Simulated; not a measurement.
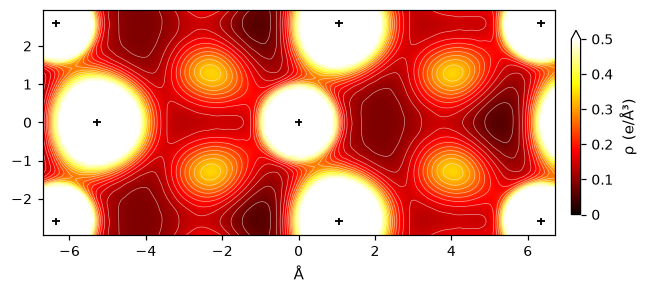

The valence electron density on a plane through atoms (crosses mark nuclei in the plane).

The calculation used DFT PBE, scalar-relativistic, plane waves, PAW.

Candidates:
A. KCoF3, a = 4.11 Å, b = 4.11 Å, c = 4.11 Å, α = 90.00°, β = 90.00°, γ = 90.00°. Space group Pm-3m; a cell that goes back to a database of computed crystals (as listed there, or changed since), not necessarily the ambient phase; a generated structure, not necessarily the stable one; spin-polarised.
B. TiTe, a = 3.67 Å, b = 3.67 Å, c = 12.70 Å, α = 90.00°, β = 90.00°, γ = 90.00°. Space group I4₁md; a cell that goes back to a database of computed crystals (as listed there, or changed since), not necessarily the ambient phase; a generated structure, not necessarily the stable one; computed without spin polarisation.
C. Te2Pd, a = 4.10 Å, b = 4.10 Å, c = 5.20 Å, α = 90.00°, β = 90.00°, γ = 120.00°. Space group P-3m1; a cell that goes back to a database of computed crystals (as listed there, or changed since), not necessarily the ambient phase; a generated structure, not necessarily the stable one.

**Which candidate gave the map?**

Candidate B: TiTe on the (110) plane of the conventional cell, which holds Ti and Te. Ti–Te (2.80 Å): the density is about 0.31 e/Å³ at the midpoint, with its minimum of 0.28 e/Å³ about 1.2 Å from Ti.

Time and hardware: 3 timed runs behind this (PBE cell relaxation; inputs of 3 to 5 atoms) took 23 s to 6.4 min of wall time each, on one thread of Arm Neoverse V1 or Arm Neoverse V2. Launch command: `dft run input.yaml --threads 1 --pin off --max-ram 2560MiB --backend cpu --events-out ev --progress --plain --runs-dir out`. The hosts were shared, and the program was a development build.
